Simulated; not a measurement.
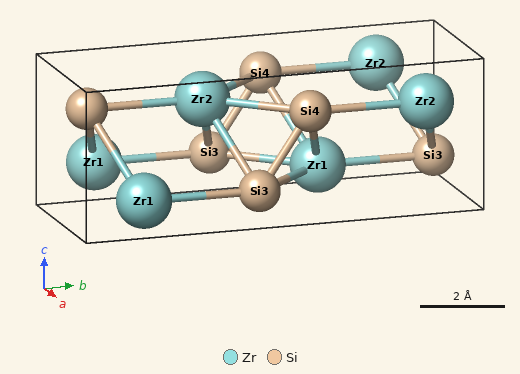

**Figure 1.** The input geometry (ball-and-stick view of the cell 2 times as large as that of the calculation, set on its symmetry axes, seen slightly off an axis; atoms are numbered from 1 in the order of the input). An atom can appear more than once, as a periodic image.

Geometry relaxation of ZrSi (part 1 of 2)

System: ZrSi (Cmcm, 4 atoms in the cell).
Method: DFT PBEsol, scalar-relativistic, plane waves, PAW, no spin polarisation.

Figures and captions count atoms from 1; the log counts them from 0 in places.

Input file:
```yaml
crystal:
  lattice:
    - [1.9013910296, -5.0244937891, 0.0]
    - [1.9013910296, 5.0244937891, 0.0]
    - [0.0, 0.0, 3.7471104126]
  atoms:
    - { symbol: Zr, position: [0.85475, 0.14525, 0.25] }
    - { symbol: Zr, position: [0.14525, 0.85475, 0.75] }
    - { symbol: Si, position: [0.564, 0.436, 0.25] }
    - { symbol: Si, position: [0.436, 0.564, 0.75] }
basis:
  ecutwfc: 420
  ecutrho_ratio: 4
kpoints:
  mp_grid: { grid: [10, 10, 10] }
hamiltonian:
  xc: pbesol
scf:
  occupations: { method: gaussian, width: 0.05 }
output:
  forces: true
  stress: true
  eigenvalues: true
relax:
  f_tol: 0.01
  max_steps: 60
  cell: { stress_tol: 0.04 }
```

Launched with:
```bash
dft run input.yaml --threads 4 --pin off --max-ram 8192MiB --backend cpu --events-out ev --progress --plain --runs-dir out
```

Log:
```
Engine: dft, aarch64-unknown-linux-gnu
Pseudopotentials: kind: paw
Pseudopotential: Zr, paw, valence charge 12, recommended cutoff 420 eV (normal), Zr.paw
Pseudopotential: Si, paw, valence charge 4, recommended cutoff 420 eV (normal), Si.paw
Functional definition: PBEsol
  exchange = pbesol_x
  correlation = pbesol_c
Crystal: 4 atoms, lattice volume = 71.596 Å³
Basis set: ecut = 420 eV, 1367 PW (Γ), exchange–correlation on 72×72×54 points (8 copies of the dense FFT grid, shifted against one another)
Bands: 20, of which v1, the nominal top of the filled ones, is band 16 counted from 1 (15 counted from 0)
Symmetry: 8 space group operations
Space group: Cmcm (ITA 63), of the structure as read, at distance tolerance 4.2e-5 Å
k-points: 186 of 1000
Non-local potential: Zr, projectors of the file, l = 0: 3, l = 1: 2, l = 2: 2, l = 3: 2
Non-local potential: Si, projectors of the file, l = 0: 2, l = 1: 2, l = 2: 2
PAW form: soft (Blöchl's): semilocal exchange-correlation on the pseudo side does not see the compensation charge
PAW frozen core: Zr, regenerated for the run's functional, and the local potential with it (the file was generated under x = pbe(κ = 0.804, μ = 0.2195149727645171), c = pbe(β = 0.06672455060314922))
PAW frozen core: Si, regenerated for the run's functional, and the local potential with it (the file was generated under x = pbe(κ = 0.804, μ = 0.2195149727645171), c = pbe(β = 0.06672455060314922))
PAW one-centre angular grid: Zr, 590 points (default); XC on 64 Gauss nodes
PAW one-centre angular grid: Si, 110 points (default); XC on 64 Gauss nodes
Initial density: superposition of atomic densities (neutral atoms: chi_scale 0, normalization atom), corrected by the library's trained network
Initial wavefunctions: pseudopotential atomic-orbital guess
Functional: x = pbesol(κ = 0.804, μ = 0.12345679012345678), c = pbesol(β = 0.046)
SCF iter   1: F=—  HF=-9504.012218 eV  |F-HF|=—  |Δ(HF+E_count)|=         —  Δρ=3.36e-3  dr2=1.66e-2  ethr=1.77e-3  ⟨swp⟩=5.5  Hψ=18917  notcnv=0
preconditioner: auto → Kerker (q_TF=auto, 2.386 Å⁻¹)  [metal: Δε(μ)=0.009 eV  Ē_g=5.846 eV  σ=0.050 eV  W_gap=0.11  n_scr=12 (ndim 8)  ℏωp=17.6 eV  f_vac=0.000  D(μ)=1.41/eV (n_scr^D=8)]
SCF iter   2: F=—  HF=-9504.009349 eV  |F-HF|=—  |Δ(HF+E_count)|=   2.87e-3  Δρ=1.89e-3  dr2=4.40e-3  ethr=5.18e-5  ⟨swp⟩=1.2  Hψ=5255  notcnv=0
SCF iter   3: F=—  HF=-9504.008418 eV  |F-HF|=—  |Δ(HF+E_count)|=   9.31e-4  Δρ=3.31e-4  dr2=1.31e-4  ethr=1.38e-5  ⟨swp⟩=2.0  Hψ=5050  notcnv=0
SCF iter   4: F=—  HF=-9504.008385 eV  |F-HF|=—  |Δ(HF+E_count)|=   3.33e-5  Δρ=6.30e-5  dr2=3.07e-6  ethr=4.10e-7  ⟨swp⟩=2.0  Hψ=5292  notcnv=0
SCF iter   5: F=—  HF=-9504.008404 eV  |F-HF|=—  |Δ(HF+E_count)|=   1.91e-5  Δρ=1.37e-5  dr2=1.44e-7  ethr=9.60e-9  ⟨swp⟩=2.1  Hψ=6239  notcnv=0
SCF iter   6: F=-9504.008404 eV  HF=-9504.008404 eV  |F-HF|=2.78e-10  |Δ(HF+E_count)|=   2.19e-8  Δρ=1.69e-6  dr2=1.73e-9  ethr=3.13e-10  ⟨swp⟩=5.2  Hψ=14864  notcnv=0
SCF 1 converged in 6 iterations: F = -9504.008404 eV  dr2 = 1.73e-9
  greatest PAW one-centre occupation: 0.996 electrons in one spin orbital (limit 2), on the Zr atom at site 1 (counted from 0), in its partial waves of l = 0
relax step   1: F+E_penalty+E_count = -9504.00840384 eV  Δ(F+E_penalty+E_count) = +0.000e0 eV  max|allowed force component| = 2.074e0 eV/Å  Δτ_max = 0.0000 Å  P = -3.697 GPa  Ω = 71.596 Å³  (6 SCF iters, dr2 threshold 1.00e-7 eV, accepted)
Crystal: 4 atoms, lattice volume = 64.744 Å³
Basis set: ecut = 420 eV, 1253 PW (Γ), exchange–correlation on 72×72×54 points (8 copies of the dense FFT grid, shifted against one another)
Initial density: handed on by an earlier stage of this run
Initial wavefunctions: those handed on with the density
iter 1 solved again at ethr=1.28e-3 eV; its pass at ethr=3.10e-3 eV (dr2=4.08e-1 eV) is discarded
SCF iter   1: F=—  HF=-9504.213549 eV  |F-HF|=—  |Δ(HF+E_count)|=         —  Δρ=1.34e-2  dr2=4.13e-1  ethr=1.28e-3  ⟨swp⟩=1.0  Hψ=23464  notcnv=0
preconditioner: auto → Kerker (q_TF=auto, 2.426 Å⁻¹)  [metal: Δε(μ)=0.013 eV  Ē_g=6.092 eV  σ=0.050 eV  W_gap=0.15  n_scr=12 (ndim 8)  ℏωp=18.5 eV  f_vac=0.000  D(μ)=1.16/eV (n_scr^D=4)]
SCF iter   2: F=—  HF=-9504.142713 eV  |F-HF|=—  |Δ(HF+E_count)|=   7.08e-2  Δρ=8.12e-3  dr2=1.57e-1  ethr=1.28e-3  ⟨swp⟩=1.0  Hψ=3728  notcnv=0
SCF iter   3: F=—  HF=-9504.100151 eV  |F-HF|=—  |Δ(HF+E_count)|=   4.26e-2  Δρ=1.04e-3  dr2=9.01e-4  ethr=4.91e-4  ⟨swp⟩=2.2  Hψ=5894  notcnv=0
SCF iter   4: F=—  HF=-9504.099879 eV  |F-HF|=—  |Δ(HF+E_count)|=   2.71e-4  Δρ=2.21e-4  dr2=1.00e-4  ethr=2.81e-6  ⟨swp⟩=2.3  Hψ=6301  notcnv=0
SCF iter   5: F=—  HF=-9504.099860 eV  |F-HF|=—  |Δ(HF+E_count)|=   1.93e-5  Δρ=4.39e-5  dr2=1.44e-6  ethr=3.13e-7  ⟨swp⟩=2.2  Hψ=5162  notcnv=0
SCF iter   6: F=-9504.099860 eV  HF=-9504.099860 eV  |F-HF|=3.30e-8  |Δ(HF+E_count)|=   3.17e-7  Δρ=8.53e-6  dr2=5.74e-8  ethr=1.25e-9  ⟨swp⟩=5.5  Hψ=16928  notcnv=0
SCF 2 converged in 6 iterations: F = -9504.099860 eV  dr2 = 5.74e-8
relax step   2: F+E_penalty+E_count = -9504.09985972 eV  Δ(F+E_penalty+E_count) = -9.146e-2 eV  max|allowed force component| = 1.361e0 eV/Å  Δτ_max = 0.1094 Å  P = +11.350 GPa  Ω = 64.744 Å³  energy of the carried Pulay correction = +1.355e-3 eV  (6 SCF iters, dr2 threshold 4.00e-7 eV, accepted)
Crystal: 4 atoms, lattice volume = 69.549 Å³
Basis set: ecut = 420 eV, 1347 PW (Γ), exchange–correlation on 72×72×54 points (8 copies of the dense FFT grid, shifted against one another)
iter 1 solved again at ethr=1.20e-3 eV; its pass at ethr=3.10e-3 eV (dr2=3.85e-1 eV) is discarded
SCF iter   1: F=—  HF=-9504.434482 eV  |F-HF|=—  |Δ(HF+E_count)|=         —  Δρ=1.29e-2  dr2=3.87e-1  ethr=1.20e-3  ⟨swp⟩=1.0  Hψ=24570  notcnv=0
preconditioner: auto → Kerker (q_TF=auto, 2.397 Å⁻¹)  [metal: Δε(μ)=0.006 eV  Ē_g=5.881 eV  σ=0.050 eV  W_gap=0.07  n_scr=12 (ndim 8)  ℏωp=17.8 eV  f_vac=0.000  D(μ)=1.33/eV (n_scr^D=8)]
SCF iter   2: F=—  HF=-9504.370166 eV  |F-HF|=—  |Δ(HF+E_count)|=   6.43e-2  Δρ=7.92e-3  dr2=1.59e-1  ethr=1.20e-3  ⟨swp⟩=1.0  Hψ=3720  notcnv=0
SCF iter   3: F=—  HF=-9504.325309 eV  |F-HF|=—  |Δ(HF+E_count)|=   4.49e-2  Δρ=1.11e-3  dr2=9.45e-4  ethr=4.96e-4  ⟨swp⟩=2.1  Hψ=5790  notcnv=0
SCF iter   4: F=—  HF=-9504.324983 eV  |F-HF|=—  |Δ(HF+E_count)|=   3.26e-4  Δρ=1.53e-4  dr2=2.67e-5  ethr=2.95e-6  ⟨swp⟩=2.1  Hψ=6162  notcnv=0
SCF iter   5: F=—  HF=-9504.324982 eV  |F-HF|=—  |Δ(HF+E_count)|=   9.61e-7  Δρ=3.38e-5  dr2=6.63e-7  ethr=8.35e-8  ⟨swp⟩=2.1  Hψ=5267  notcnv=0
SCF iter   6: F=-9504.324982 eV  HF=-9504.324982 eV  |F-HF|=1.14e-8  |Δ(HF+E_count)|=   1.03e-8  Δρ=7.72e-6  dr2=4.13e-8  ethr=1.25e-9  ⟨swp⟩=5.3  Hψ=15804  notcnv=0
the search or the solves at the SCF's close seem to have found levels that the self-consistency loop had missed (the run counts 2). By its estimate they hold under 1e-12 electrons; where the run keeps them, the occupations were computed again with them
SCF 3 converged in 6 iterations: F = -9504.324982 eV  dr2 = 4.13e-8
relax step   3: F+E_penalty+E_count = -9504.32498182 eV  Δ(F+E_penalty+E_count) = -2.251e-1 eV  max|allowed force component| = 6.595e-1 eV/Å  Δτ_max = 0.1344 Å  P = -0.661 GPa  Ω = 69.549 Å³  energy of the carried Pulay correction = +3.911e-4 eV  (6 SCF iters, dr2 threshold 4.00e-7 eV, accepted)
Crystal: 4 atoms, lattice volume = 69.608 Å³
iter 1 solved again at ethr=2.70e-4 eV; its pass at ethr=3.10e-3 eV (dr2=8.63e-2 eV) is discarded
SCF iter   1: F=—  HF=-9504.370102 eV  |F-HF|=—  |Δ(HF+E_count)|=         —  Δρ=5.87e-3  dr2=8.67e-2  ethr=2.70e-4  ⟨swp⟩=1.0  Hψ=23425  notcnv=0
preconditioner: auto → Kerker (q_TF=auto, 2.397 Å⁻¹)  [metal: Δε(μ)=0.014 eV  Ē_g=5.842 eV  σ=0.050 eV  W_gap=0.15  n_scr=12 (ndim 8)  ℏωp=17.8 eV  f_vac=0.000  D(μ)=1.08/eV (n_scr^D=2)]
SCF iter   2: F=—  HF=-9504.355824 eV  |F-HF|=—  |Δ(HF+E_count)|=   1.43e-2  Δρ=3.63e-3  dr2=3.52e-2  ethr=2.70e-4  ⟨swp⟩=1.0  Hψ=3726  notcnv=0
SCF iter   3: F=—  HF=-9504.345725 eV  |F-HF|=—  |Δ(HF+E_count)|=   1.01e-2  Δρ=5.21e-4  dr2=2.76e-4  ethr=1.10e-4  ⟨swp⟩=2.0  Hψ=5803  notcnv=0
SCF iter   4: F=—  HF=-9504.345638 eV  |F-HF|=—  |Δ(HF+E_count)|=   8.66e-5  Δρ=1.10e-4  dr2=1.07e-5  ethr=8.63e-7  ⟨swp⟩=2.0  Hψ=5122  notcnv=0
SCF iter   5: F=-9504.345635 eV  HF=-9504.345635 eV  |F-HF|=1.45e-8  |Δ(HF+E_count)|=   2.95e-6  Δρ=1.66e-5  dr2=1.53e-7  ethr=1.25e-9  ⟨swp⟩=4.0  Hψ=18522  notcnv=0
SCF 4 converged in 5 iterations: F = -9504.345635 eV  dr2 = 1.53e-7
relax step   4: F+E_penalty+E_count = -9504.34563523 eV  Δ(F+E_penalty+E_count) = -2.065e-2 eV  max|allowed force component| = 1.413e-1 eV/Å  Δτ_max = 0.0476 Å  P = -1.177 GPa  Ω = 69.608 Å³  energy of the carried Pulay correction = +3.796e-4 eV  (5 SCF iters, dr2 threshold 4.00e-7 eV, accepted)
Crystal: 4 atoms, lattice volume = 69.163 Å³
Basis set: ecut = 420 eV, 1343 PW (Γ), exchange–correlation on 72×72×54 points (8 copies of the dense FFT grid, shifted against one another)
iter 1 solved again at ethr=1.14e-5 eV; its pass at ethr=3.10e-3 eV (dr2=3.64e-3 eV) is discarded
SCF iter   1: F=—  HF=-9504.364873 eV  |F-HF|=—  |Δ(HF+E_count)|=         —  Δρ=1.91e-3  dr2=3.63e-3  ethr=1.14e-5  ⟨swp⟩=1.6  Hψ=23368  notcnv=0
preconditioner: auto → Kerker (q_TF=auto, 2.399 Å⁻¹)  [metal: Δε(μ)=0.009 eV  Ē_g=5.897 eV  σ=0.050 eV  W_gap=0.10  n_scr=12 (ndim 8)  ℏωp=17.9 eV  f_vac=0.000  D(μ)=1.34/eV (n_scr^D=8)]
SCF iter   2: F=—  HF=-9504.364085 eV  |F-HF|=—  |Δ(HF+E_count)|=   7.87e-4  Δρ=1.15e-3  dr2=1.37e-3  ethr=1.14e-5  ⟨swp⟩=1.0  Hψ=3723  notcnv=0
SCF iter   3: F=—  HF=-9504.363596 eV  |F-HF|=—  |Δ(HF+E_count)|=   4.89e-4  Δρ=1.24e-4  dr2=9.98e-6  ethr=4.28e-6  ⟨swp⟩=2.0  Hψ=5129  notcnv=0
SCF iter   4: F=—  HF=-9504.363606 eV  |F-HF|=—  |Δ(HF+E_count)|=   9.81e-6  Δρ=2.52e-5  dr2=2.91e-7  ethr=1.25e-9  ⟨swp⟩=4.1  Hψ=19438  notcnv=0
SCF iter   5: F=-9504.363606 eV  HF=-9504.363606 eV  |F-HF|=2.74e-9  |Δ(HF+E_count)|=   6.10e-9  Δρ=4.17e-6  dr2=1.17e-8  ethr=9.09e-10  ⟨swp⟩=2.0  Hψ=12515  notcnv=0
SCF 5 converged in 5 iterations: F = -9504.363606 eV  dr2 = 1.17e-8
relax step   5: F+E_penalty+E_count = -9504.36360557 eV  Δ(F+E_penalty+E_count) = -1.797e-2 eV  max|allowed force component| = 3.980e-2 eV/Å  Δτ_max = 0.0177 Å  P = -0.391 GPa  Ω = 69.163 Å³  energy of the carried Pulay correction = +4.661e-4 eV  (5 SCF iters, dr2 threshold 4.00e-7 eV, accepted)
Crystal: 4 atoms, lattice volume = 68.956 Å³
iter 1 solved again at ethr=6.05e-7 eV; its pass at ethr=3.10e-3 eV (dr2=1.94e-4 eV) is discarded
SCF iter   1: F=—  HF=-9504.364073 eV  |F-HF|=—  |Δ(HF+E_count)|=         —  Δρ=3.03e-4  dr2=2.04e-4  ethr=6.05e-7  ⟨swp⟩=2.8  Hψ=21450  notcnv=0
preconditioner: auto → Kerker (q_TF=auto, 2.401 Å⁻¹)  [metal: Δε(μ)=0.005 eV  Ē_g=5.905 eV  σ=0.050 eV  W_gap=0.06  n_scr=12 (ndim 8)  ℏωp=17.9 eV  f_vac=0.000  D(μ)=1.31/eV (n_scr^D=8)]
SCF iter   2: F=—  HF=-9504.364051 eV  |F-HF|=—  |Δ(HF+E_count)|=   2.17e-5  Δρ=1.83e-4  dr2=8.01e-5  ethr=6.05e-7  ⟨swp⟩=1.0  Hψ=3721  notcnv=0
SCF iter   3: F=—  HF=-9504.364027 eV  |F-HF|=—  |Δ(HF+E_count)|=   2.41e-5  Δρ=2.50e-5  dr2=8.80e-7  ethr=2.50e-7  ⟨swp⟩=2.0  Hψ=5006  notcnv=0
SCF iter   4: F=-9504.364026 eV  HF=-9504.364026 eV  |F-HF|=3.48e-8  |Δ(HF+E_count)|=   3.43e-7  Δρ=6.14e-6  dr2=4.81e-8  ethr=1.25e-9  ⟨swp⟩=5.1  Hψ=15251  notcnv=0
SCF 6 converged in 4 iterations: F = -9504.364026 eV  dr2 = 4.81e-8
relax step   6: F+E_penalty+E_count = -9504.36402633 eV  Δ(F+E_penalty+E_count) = -4.208e-4 eV  max|allowed force component| = 1.147e-3 eV/Å  Δτ_max = 0.0029 Å  P = +0.047 GPa  Ω = 68.956 Å³  energy of the carried Pulay correction = +5.065e-4 eV  (4 SCF iters, dr2 threshold 4.00e-7 eV, accepted)
Crystal: 4 atoms, lattice volume = 68.975 Å³
iter 1 solved again at ethr=8.91e-10 eV; its pass at ethr=3.10e-3 eV (dr2=2.85e-7 eV) is discarded
SCF iter   1: F=—  HF=-9504.364014 eV  |F-HF|=—  |Δ(HF+E_count)|=         —  Δρ=1.60e-5  dr2=3.15e-7  ethr=8.91e-10  ⟨swp⟩=2.3  Hψ=21815  notcnv=0
preconditioner: auto → Kerker (q_TF=auto, 2.400 Å⁻¹)  [metal: Δε(μ)=0.006 eV  Ē_g=5.904 eV  σ=0.050 eV  W_gap=0.06  n_scr=12 (ndim 8)  ℏωp=17.9 eV  f_vac=0.000  D(μ)=1.32/eV (n_scr^D=8)]
SCF iter   2: F=—  HF=-9504.364027 eV  |F-HF|=—  |Δ(HF+E_count)|=   1.27e-5  Δρ=9.45e-6  dr2=1.19e-7  ethr=8.91e-10  ⟨swp⟩=1.1  Hψ=3859  notcnv=0
SCF iter   3: F=-9504.364027 eV  HF=-9504.364027 eV  |F-HF|=1.35e-9  |Δ(HF+E_count)|=   3.94e-8  Δρ=1.13e-6  dr2=1.95e-9  ethr=3.79e-11  ⟨swp⟩=3.0  Hψ=15302  notcnv=0
SCF 7 converged in 3 iterations: F = -9504.364027 eV  dr2 = 1.95e-9
relax step   7: F+E_penalty+E_count = -9504.36402668 eV  Δ(F+E_penalty+E_count) = -3.507e-7 eV  max|allowed force component| = 9.080e-4 eV/Å  Δτ_max = 0.0001 Å  P = +0.004 GPa  Ω = 68.975 Å³  energy of the carried Pulay correction = +5.027e-4 eV  (3 SCF iters, dr2 threshold 1.21e-8 eV, accepted)
Basis set: ecut = 420 eV, 1343 PW (Γ), exchange–correlation on 72×72×50 points (8 copies of the dense FFT grid, shifted against one another)
Initial wavefunctions: pseudopotential atomic-orbital guess (no wavefunctions were taken with the density)
iter 1 solved again at ethr=9.75e-8 eV; its pass at ethr=3.10e-3 eV (dr2=3.12e-5 eV) is discarded
SCF iter   1: F=—  HF=-9504.363624 eV  |F-HF|=—  |Δ(HF+E_count)|=         —  Δρ=3.09e-5  dr2=6.91e-8  ethr=9.75e-8  ⟨swp⟩=3.0  Hψ=30383  notcnv=0
SCF iter   2: F=—  HF=-9504.363636 eV  |F-HF|=—  |Δ(HF+E_count)|=   1.25e-5  Δρ=1.62e-5  dr2=1.86e-8  ethr=2.16e-10  ⟨swp⟩=2.4  Hψ=6485  notcnv=0
SCF iter   3: F=—  HF=-9504.363636 eV  |F-HF|=—  |Δ(HF+E_count)|=   4.43e-8  Δρ=5.76e-7  dr2=9.38e-11  ethr=5.81e-11  ⟨swp⟩=2.7  Hψ=6804  notcnv=0
SCF iter   4: F=-9504.363636 eV  HF=-9504.363636 eV  |F-HF|=1.82e-12  |Δ(HF+E_count)|=  2.18e-11  Δρ=9.32e-8  dr2=8.02e-12  ethr=1.00e-12  ⟨swp⟩=5.7  Hψ=16194  notcnv=0
SCF 8 converged in 4 iterations: F = -9504.363636 eV  dr2 = 8.02e-12
relax step   8: F+E_penalty+E_count = -9504.36363640 eV  Δ(F+E_penalty+E_count) = +3.903e-4 eV  max|allowed force component| = 9.679e-4 eV/Å  Δτ_max = 0.0000 Å  P = -0.006 GPa  Ω = 68.975 Å³  stress off target by 1.77e-2 GPa  SCF on the basis re-selected at this cell (its energy is not comparable with the rows above)  (4 SCF iters)
```

Time and hardware: the PBEsol cell relaxation behind this (4 atoms in its input) took 33 s of wall time on 4 threads of Arm Neoverse V1, with a peak memory of 0.55 GiB. The host was shared with other jobs. The program was a development build.
